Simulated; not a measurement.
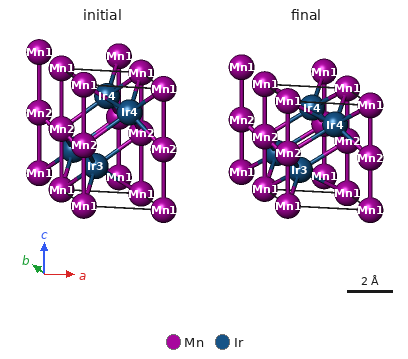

The structure of crystalline MnIr (a generated structure, set up in P6_3/mmc) (coarse preliminary run) before (left) and after (right) a relaxation, at one scale.

The picture is a ball-and-stick view of the cell of the calculation, repeated 1 × 2 × 1 with one cell outlined, seen slightly off an axis.

Theory: DFT PBE, scalar-relativistic, plane waves, PAW.

Input file:
```yaml
crystal:
  lattice:
    - [3.69699938, 0.0, 0.0]
    - [-1.84849969, 3.20169538, 0.0]
    - [0.0, 0.0, 5.56249218]
  atoms:
    - { symbol: Mn, position: [0.0, 0.0, 0.0], spin: -4.0 }
    - { symbol: Mn, position: [0.0, 0.0, 0.5], spin: 4.0 }
    - { symbol: Ir, position: [0.33333333, 0.66666667, 0.25] }
    - { symbol: Ir, position: [0.66666667, 0.33333333, 0.75] }
basis:
  ecutwfc: 420
kpoints:
  mp_grid: { grid: [6, 6, 4] }
hamiltonian:
  xc: pbe
scf:
  occupations: { method: gaussian, width: 0.1 }
  lower_state_search: "off"
output:
  forces: true
  stress: true
  eigenvalues: true
  populations: true
magnetization:
  spin_polarized: true
relax:
  adjacent_minimum: "off"
  f_tol: 0.04
  max_steps: 70
  cell: { stress_tol: 0.4 }
```

Command:
```bash
dft run input.yaml --threads 1 --pin off --max-ram 2560MiB --backend cpu --events-out ev --progress --plain --runs-dir out
```

> What changed between the two?

No atom moves by more than 0.005 Å relative to the cell. Cell: a = b 3.697 → 3.828 Å (+3.5 %), c 5.562 → 4.813 Å (−13.5 %). Volume −7.2 %. Some distances before and after: Mn1–Mn2 2.781 → 2.406 Å, Mn1–Ir3 2.548 → 2.516 Å. Among the angles between lasting bonds that change: Mn1–Ir3–Mn2 66.2° → 57.1°, Mn1–Ir3–Mn1 93.0° → 99.0°, Mn1–Ir3–Mn2 130.5° → 127.9°. The space group stays P6_3/mmc (No. 194). Over 4 accepted moves (5 points after the start) the energy falls by 80.1 meV per atom. The pressure goes from −8.83 to 0.02 GPa. At 1 point the geometry stayed and the basis and grid were re-selected for the new cell (energy shift of 0.5 meV per atom at most each time).

The PBE cell relaxation behind this (4 atoms in its input) took 26 s (wall time) on one thread of Intel Xeon 6975P-C (Granite Rapids), with a peak memory of 0.47 GiB. The host was shared, so the time is rough. The program was a development build.
